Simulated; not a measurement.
System: K₃Sb, space group Fm-3m (No. 225), 4 atoms in the primitive cell, relaxed with r2SCAN; cubic a = 8.449 Å. Starting point: PBE, built-in PAW set, no spin polarisation, no spin-orbit coupling, 4×4×4 k mesh, 420 eV cutoff, fixed occupations. Many-body step: G0W0 with empty bands 245, screening cutoff 80 eV and frequency treatment contour deformation.

In PBE the smallest gap over these k points is 0.81 eV, with direct gaps of 0.81 eV at Γ, 1.62 eV at X and 2.30 eV at W.

**What does G0W0 give?**

Over the k points that were corrected, the smallest gap goes from 0.81 eV in PBE (direct at Γ) to 1.39 eV in G0W0 (direct at Γ), a change of +0.58 eV (+72 %). Counted from the valence top, the lowest empty level moves by +0.58 eV at Γ, +0.62 eV at X and +0.70 eV at W; over the 8 points that were corrected the shifts run from +0.58 to +0.76 eV: a spread of 0.18 eV on a mean of 0.65 eV, so one scissor shift describes this level only roughly. The quasiparticle weight (renormalisation factor) lies between 0.68 and 0.73 for the top filled and first empty levels.

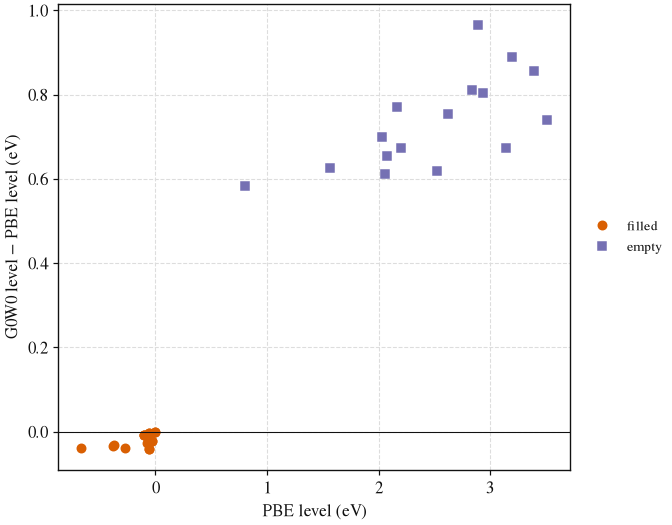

Change of each level from PBE to G0W0 against its PBE energy, both sets counted from their own valence top.

```
k point  PBE direct gap (eV)  G0W0 direct gap (eV)
      Γ                 0.81                  1.39
      X                 1.62                  2.29
      W                 2.30                  3.04
```

The GW screening of so narrow a gap isn't settled on this k mesh. Spin-orbit coupling is left out, which matters for Sb. The k mesh is thin for GW. The cell was built by a generator and needn't be a form met in nature. Bands, cutoffs and mesh are finite, so these values aren't at the basis limit.

Run time: the run behind this (4 atoms in its input) took 45 s (wall time) on 2 threads of Intel Xeon Platinum 8488C (Sapphire Rapids), with a peak memory of 0.8 GiB. Launch command: `dft run input.yaml --threads 2 --pin off --max-ram 3686MiB --backend cpu --events-out ev --progress --plain --runs-dir out`. The host was shared, and the program was a development build.
